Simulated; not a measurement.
System: ThP, space group F-43m (No. 216) (cell built by us, not taken from a database).

Starting cell:
```cif
data_structure
_symmetry_space_group_name_H-M 'P 1'
_symmetry_Int_Tables_number 1
_cell_length_a 4.5579
_cell_length_b 4.5579
_cell_length_c 4.5579
_cell_angle_alpha 60.000
_cell_angle_beta 60.000
_cell_angle_gamma 60.000
_cell_volume 66.96
loop_
_atom_site_label
_atom_site_type_symbol
_atom_site_fract_x
_atom_site_fract_y
_atom_site_fract_z
_atom_site_occupancy
Th1 Th 0.00000 0.00000 0.00000 1
P1 P 0.25000 0.25000 0.25000 1
```

Calculation: plane-wave density functional theory, PAW datasets, Gaussian smearing 0.05 eV: harmonic lattice thermodynamics at fixed volume from displacements in the supercell given. Level: r2SCAN, no spin polarisation.

```csv
setting,value
PAW set,soft_2
wave cutoff,500 eV
k mesh of unit cell,8×8×8
supercell,"(2, 2, 2)"
```

Describe the result: the phonon free energy against temperature. The temperature takes the values 100, 200, 300, 400, 500, 600, 700, 800, 900, 1000 K.

The phonon free energy falls from 20 meV/atom at temperature 100 K to −467 meV/atom at 1000 K. The zero point phonon energy is 29.8 meV/atom.

```json
{"temperature (K)": "100", "phonon free energy (meV/atom)": "20"}
{"temperature (K)": "200", "phonon free energy (meV/atom)": "-6"}
{"temperature (K)": "300", "phonon free energy (meV/atom)": "-44"}
{"temperature (K)": "400", "phonon free energy (meV/atom)": "-90"}
{"temperature (K)": "500", "phonon free energy (meV/atom)": "-143"}
{"temperature (K)": "600", "phonon free energy (meV/atom)": "-200"}
{"temperature (K)": "700", "phonon free energy (meV/atom)": "-262"}
{"temperature (K)": "800", "phonon free energy (meV/atom)": "-327"}
{"temperature (K)": "900", "phonon free energy (meV/atom)": "-396"}
{"temperature (K)": "1000", "phonon free energy (meV/atom)": "-467"}
```

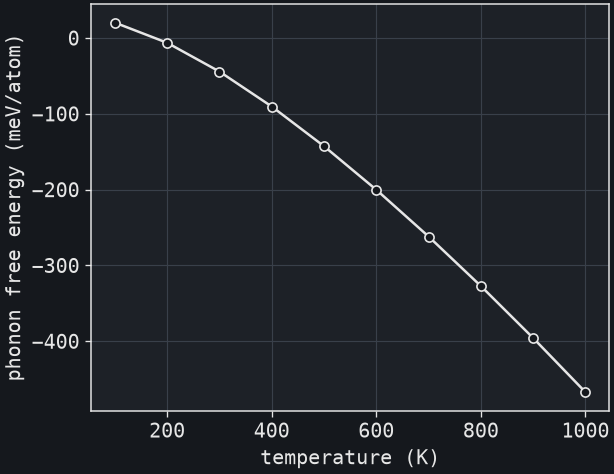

Note: a metal or a gap under 0.1 eV, low and unstable modes depend on mesh and smearing.

Run time: the r2SCAN phonon run behind this took 2.4 min of wall time on 4 threads (processor not recorded). Command: `dft run input.yaml --threads 4 --pin off --max-ram 8192MiB --backend cpu --events-out ev --progress --plain --runs-dir out`. The program was a development build.
